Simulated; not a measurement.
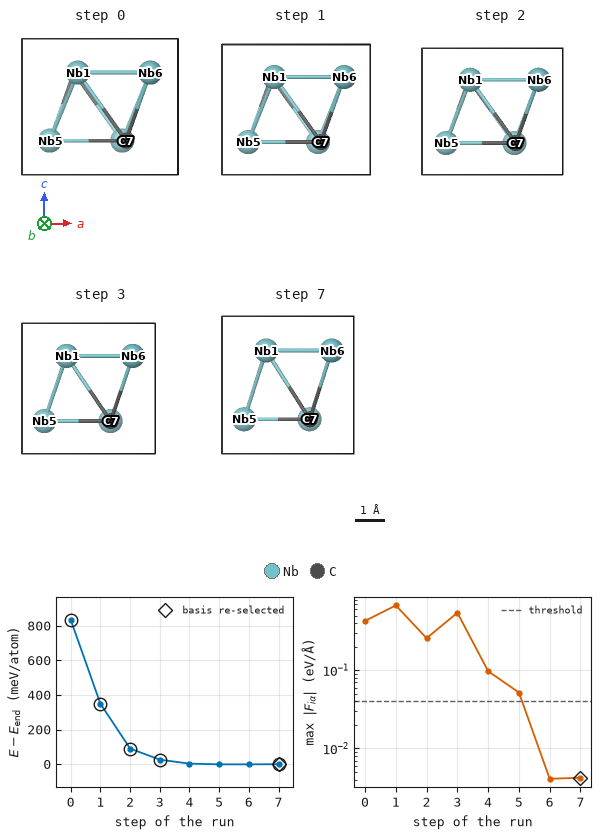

Frames of a relaxation of crystalline Nb$_{3}$C (a generated structure, set up in P6_3/mmc) (coarse preliminary run), marked on the history of the run. A ball-and-stick model of the cell of the calculation, seen along the b axis.

Theory: DFT PBE, scalar-relativistic, plane waves, PAW.

Input file:
```yaml
crystal:
  lattice:
    - [6.30086518, 0.0, 0.0]
    - [-3.15043259, 5.45670931, 0.0]
    - [0.0, 0.0, 4.75855819]
  atoms:
    - { symbol: Nb, position: [0.35710081, 0.17855041, 0.75] }
    - { symbol: Nb, position: [0.82144959, 0.64289919, 0.75] }
    - { symbol: Nb, position: [0.17855041, 0.82144959, 0.25] }
    - { symbol: Nb, position: [0.64289919, 0.82144959, 0.25] }
    - { symbol: Nb, position: [0.17855041, 0.35710081, 0.25] }
    - { symbol: Nb, position: [0.82144959, 0.17855041, 0.75] }
    - { symbol: C, position: [0.66666667, 0.33333333, 0.25] }
    - { symbol: C, position: [0.33333333, 0.66666667, 0.75] }
basis:
  ecutwfc: 420
kpoints:
  mp_grid: { grid: [3, 3, 4] }
hamiltonian:
  xc: pbe
scf:
  occupations: { method: gaussian, width: 0.1 }
  lower_state_search: "off"
output:
  forces: true
  stress: true
  eigenvalues: true
relax:
  adjacent_minimum: "off"
  f_tol: 0.04
  max_steps: 70
  cell: { stress_tol: 0.4 }
```

Command:
```bash
dft run input.yaml --threads 1 --pin off --max-ram 2560MiB --backend cpu --events-out ev --progress --plain --runs-dir out
```

**What happens along the run?**

The largest moves relative to the cell, 0.099 Å, are those of Nb1, Nb2, Nb3, Nb4, Nb5 and Nb6. Nb1 goes along [−2 −1 0]. C stays in place. The volume changes by −27.9 %, with a = b 6.301 → 5.322 Å (−15.5 %), c 4.759 → 4.808 Å (+1.0 %). Some distances before and after: Nb1–Nb2 3.375 → 2.680 Å, Nb1–C8 3.153 → 2.661 Å, Nb1–Nb2 (another image) 2.926 → 2.642 Å, Nb1–Nb3 3.075 → 2.859 Å. New near contacts form: Nb1–Nb2 (3.38 → 2.68 Å), Nb1–Nb6 (3.38 → 2.68 Å), Nb2–Nb6 (3.38 → 2.68 Å), Nb3–Nb4 (3.38 → 2.68 Å). Among the angles between lasting bonds that change: Nb1–C7–Nb1 109.3° → 115.2°, Nb1–C7–Nb2 60.2° → 55.3°, Nb1–C7–Nb2 146.3° → 148.9°. The space group stays P6_3/mmc (No. 194). Over 6 accepted moves (7 points after the start) the energy falls by 834 meV per atom. Largest force component: 0.43 eV/Å at the start, 0.0042 eV/Å at the end. Pressure: −29.96 GPa at the start and −0.06 GPa at the end. The SCF was repeated once at an unchanged geometry on a basis and grid sized afresh for the cell, which shifted the energy by 1.0 meV per atom at most. Energy changes below include the shifts from bases selected anew. From step 0 to 1: Nb atoms move most (0.02 Å), volume −13.6 %, energy −485 meV per atom. From step 1 to 2: Nb atoms move most (0.05 Å), volume −12.5 %, energy −259 meV per atom. From step 2 to 3: Nb atoms move most (0.04 Å), volume −7.8 %, energy −64.2 meV per atom. From step 3 to 7: volume +3.5 %, energy −26.1 meV per atom.

| step | E − E(0), meV/atom | largest force component, eV/Å | pressure, GPa | volume, Å³/atom | note |
| --- | --- | --- | --- | --- | --- |
| 0 | 0.00 | 0.4278 | -29.96 | 20.451 |  |
| 1 | -484.61 | 0.6740 | -22.75 | 17.666 |  |
| 2 | -743.90 | 0.2568 | -8.01 | 15.454 |  |
| 3 | -808.12 | 0.5435 | 6.75 | 14.241 |  |
| 4 | -830.98 | 0.0972 | 3.20 | 14.488 |  |
| 5 | -835.05 | 0.0519 | 0.11 | 14.729 |  |
| 6 | -835.14 | 0.0041 | 0.02 | 14.744 |  |
| 7 | -834.17 | 0.0042 | -0.06 | 14.744 | same geometry, new basis |

A run of the PBE cell relaxation behind this (8 atoms in its input) took 42 s of wall time on one thread of Arm Neoverse V1, with a peak memory of 0.42 GiB. The host was shared, so the time is rough. The program was a development build.
